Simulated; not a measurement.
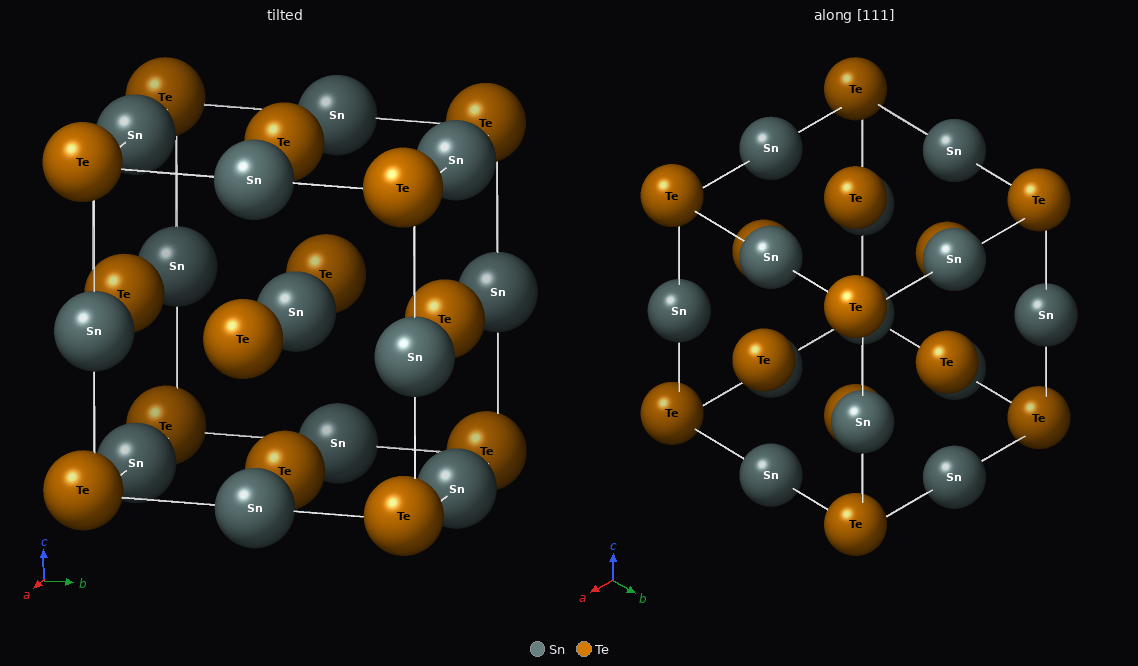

The image is a spheres-only drawing of a crystal, viewed slightly off an axis and along [111]. Atoms at the boundary of the drawn cell (a repeat of the simulation cell) (the box) are drawn once for each face, edge or corner they touch. Cell: a = 6.435 Å, b = 6.366 Å, c = 6.395 Å, α = 91.22°, β = 89.49°, γ = 87.92°.

Explain the picture.

This is SnTe. The structure is triclinic, space group P1. It is a distorted form of a face-centred cubic structure, space group Fm-3m (No. 225) within 0.60 Å: rock salt (NaCl type). The cell has 8 atoms, namely 4 Sn, 4 Te. Sn bonds to six Te in a distorted octahedral arrangement at about 3.0 to 3.4 Å. The neighbours of Te are six Sn in a distorted octahedral arrangement at about 3.0 to 3.4 Å.

The structure comes from a structure type known for this compound. The cell was then strained or its atoms displaced on purpose. A calculation with the program used it as input.

Time and hardware: the PBE single point behind this (2 atoms in its input) took 23 s (wall time) on 2 threads of Arm Neoverse V2, with a peak memory of 0.84 GiB. The host was shared, and the program was a development build.
